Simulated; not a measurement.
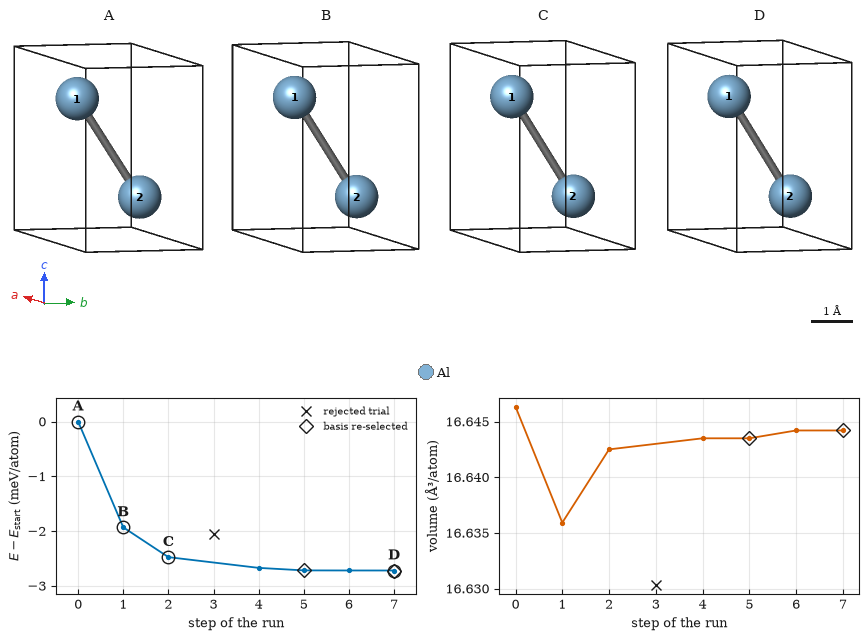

Frames of a relaxation of crystalline Al (a generated structure, set up in Cmcm), marked on the history of the run. A ball-and-stick model of the cell of the calculation, seen from a free direction.

Level of theory: DFT PBE, scalar-relativistic, plane waves, PAW.

The input:
```yaml
crystal:
  lattice:
    - [1.4098501795, -2.5348578278, 0.0]
    - [1.4098501795, 2.5348578278, 0.0]
    - [0.0, 0.0, 4.6579198337]
  atoms:
    - { symbol: Al, position: [0.6655690768, 0.3344309232, 0.75] }
    - { symbol: Al, position: [0.3344309232, 0.6655690768, 0.25] }
basis:
  ecutwfc: 420
kpoints:
  mp_grid: { grid: [22, 22, 12] }
hamiltonian:
  xc: pbe
scf:
  occupations: { method: gaussian, width: 0.1 }
output:
  forces: true
  stress: true
  eigenvalues: true
relax:
  adjacent_minimum: "off"
  f_tol: 0.01
  max_steps: 80
  cell: { stress_tol: 0.05 }
```

Run as
```bash
dft run input.yaml --threads 1 --pin off --max-ram 2560MiB --backend cpu --events-out ev --progress --plain --runs-dir out
```

Question: Describe the path.

Answer: The largest moves relative to the cell, 0.006 Å, are those of Al1 and Al2. Al1 goes along [1 −1 0]. The drawn cell changes at constant volume: a = b 2.901 → 2.851 Å (−1.7 %), c 4.658 → 4.730 Å (+1.5 %), γ 121.8° → 120.0°. Near-neighbour distances that change, for instance: Al1–Al1 2.901 → 2.851 Å, Al1–Al1 (another image) 2.820 → 2.851 Å, Al1–Al2 2.854 → 2.881 Å. The space group (tolerance 0.01 Å) goes from Cmcm (No. 63) to P6_3/mmc (No. 194). The energy falls by 2.7 meV per atom in 4 accepted moves (7 points after the start). The largest force component goes from 0.0034 to 0.00029 eV/Å. Pressure: 0.05 GPa at the start and 0.00 GPa at the end. The line search rejected the trial step at point 3 of the run, counted from 0. The SCF was repeated twice at an unchanged geometry on a basis and grid sized afresh for the cell, which shifted the energy by less than 0.05 meV per atom at most. Energy changes below include the shifts from bases selected anew. From step 0 to 1: energy −1.9 meV per atom. From step 1 to 2: energy −0.5 meV per atom. From step 2 to 7: energy −0.2 meV per atom.

```tsv
step	E − E(0), meV/atom	largest force component, eV/Å	pressure, GPa	volume, Å³/atom	note
0	0.00	0.0034	0.05	16.646	
1	-1.93	0.0019	0.04	16.636	
2	-2.48	0.0006	0.01	16.642	
3	-2.06	0.0019	0.10	16.630	rejected
4	-2.67	0.0001	0.00	16.643	
5	-2.72	0.0000	0.00	16.643	same geometry, new basis
6	-2.72	0.0003	0.00	16.644	
7	-2.72	0.0003	0.00	16.644	same geometry, new basis
```

Run time: the PBE cell relaxation behind this (2 atoms in its input) took 2 min on one thread of Arm Neoverse V1, with a peak memory of 0.56 GiB. The host was shared, so the time is rough. The program was a development build.
